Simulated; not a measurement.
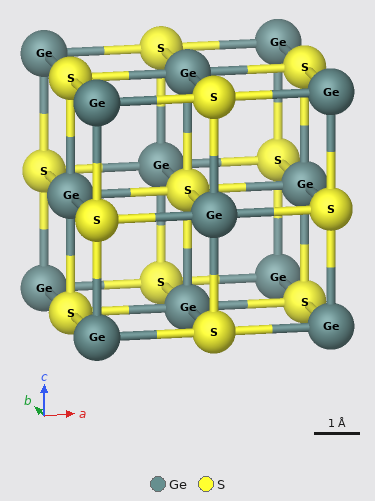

Lattice vibrations of crystalline GeS (a generated structure), space group Fm-3m (No. 225), at the zone centre. Style: ball-and-stick. Shown: the conventional cell (4 times the calculation's cell), slightly off an axis. Lengths and directions refer to the drawn axes.

Computed with an electronic-structure code, DFT PBE, scalar-relativistic, plane waves, PAW. Settings: plane-wave cutoff 420 eV; k-point mesh 12 × 12 × 12; occupations gaussian; smearing width 0.01 eV; no spin polarisation.

Frequencies are those without the non-analytic (LO–TO) term.

Question: List the optical modes.

Answer: The calculation's cell holds 2 atoms, so there are 3 optical modes, in 1 level. The optical modes span T₁u. One level is unstable (imaginary frequency).

| level | symmetry | frequency (cm⁻¹) | activity |
| --- | --- | --- | --- |
| 1 | T₁u | 124i | infrared-active |

The displacement patterns (one member of each degenerate set):

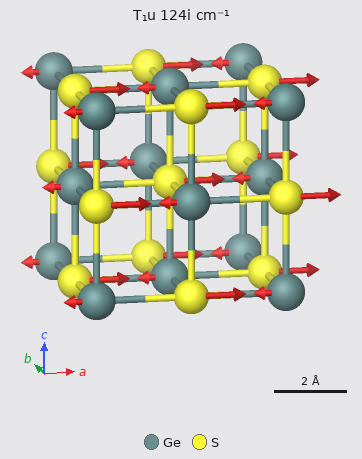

Time and hardware: the PBE phonon run behind this needed 7.7 s of wall time on one thread of AMD EPYC 9R45 (Zen 5), with a peak memory of 0.64 GiB. Command: `dft run input.yaml --threads 1 --pin off --max-ram 2560MiB --backend cpu --events-out ev --progress --plain --runs-dir out`. The host was shared, and the program was a development build.
